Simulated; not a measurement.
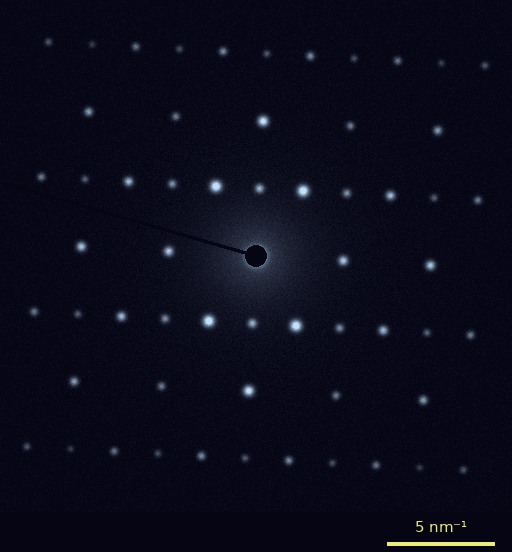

Simulated selected-area electron diffraction pattern (120 kV, kinematic approximation, thin crystal, B = 0.8 Å² for all atoms).

It belongs to TiO, space group P4_2/mmc (No. 131), a = 3.15 Å, c = 4.86 Å. Structure: the geometry relaxed with DFT PBEsol, scalar-relativistic, plane waves, PAW; the starting structure was generated, so it need not be a known form of this composition.

Question: Measure the pattern against the scale bar and name the zone.

Answer: The spots form a rectangular net whose two shortest vectors correspond to d = 4.86 Å and 3.15 Å, 90.0° apart. They index as 0 0 1 (itself extinct) and 0 1 0, so the zone axis is ±[100] (or an equivalent direction of <100>).

Question: Which reflections of this zone are missing, and why?

Answer: A screw axis and a glide plane both extinguish reflections such as 0 0 1, 0 0 3, 0 0 5; reflections such as 0 2 -1, 0 2 1, 0 2 -3 are allowed by the space group but vanish because the atoms sit on special positions. In a thicker crystal double diffraction can put intensity into those places emptied by glide planes or screw axes that lie on the net of the visible spots, but never into those emptied by centring.

Question: List the strongest reflections.

Answer: Strongest reflections with d > 0.89 Å, one of each family (|F|² from tabulated Gaussian fits of the electron scattering factors, times a small damping for the curvature of the Ewald sphere):

```csv
hkl,d (Å),I (strongest = 100)
0 1 1,2.640,100
0 2 0,1.573,64
0 0 4,1.215,31
0 0 2,2.429,30
0 1 3,1.440,24
0 1 0,3.146,18
```

Timing: the PBEsol cell relaxation behind this (4 atoms in its input) took 16 s of wall time on 4 threads (processor not recorded). The program was a development build.
